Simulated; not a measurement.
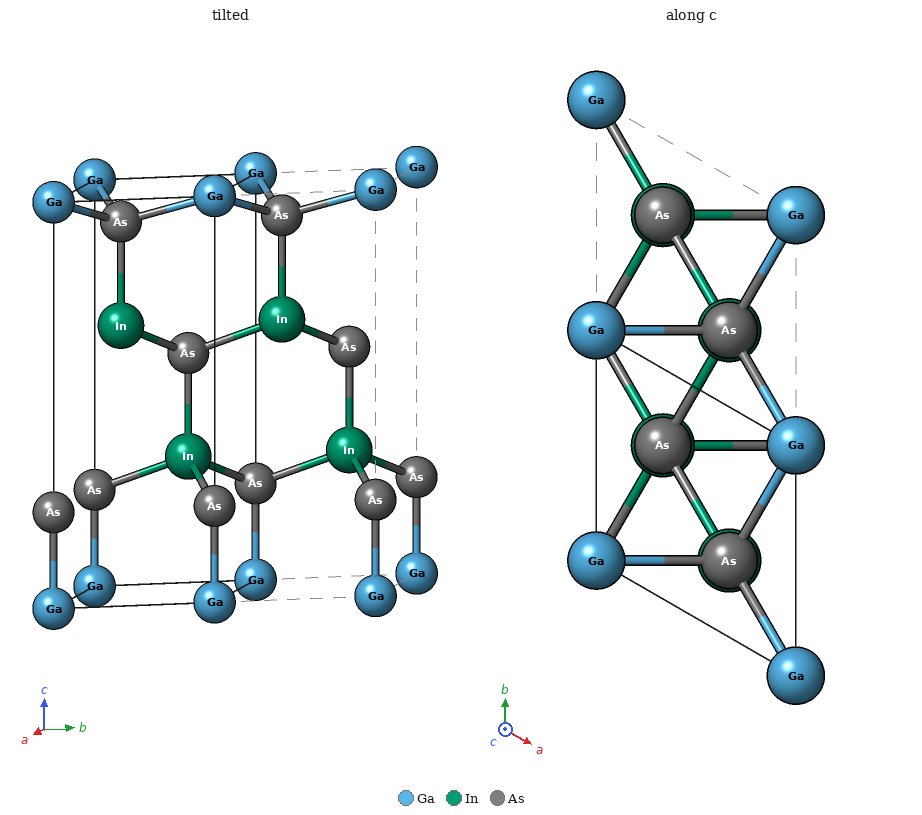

The image is a ball-and-stick drawing of a crystal, viewed slightly off an axis and along the c axis. One conventional unit cell is drawn solid; the view covers 1×2×1 cells.

In$_{2}$GaAs$_{3}$, space group P3m1 (No. 156), a = 4.22 Å, b = 4.22 Å, c = 10.35 Å, α = 90.00°, β = 90.00°, γ = 120.00°.

Results below were computed with difference of finished runs, DFT, HSE06, plane waves, PAW; the settings were a basis cut at 420 eV.

> How large a gap does the method give, if there is one?

A semiconductor at this level, with a gap of 0.34 eV.

The structure was taken from a structure type filled with these elements by a generator (whether the compound takes this form wasn't checked). Earlier steps of the study may have refined or changed the cell and positions. A calculation with the program used it as input.
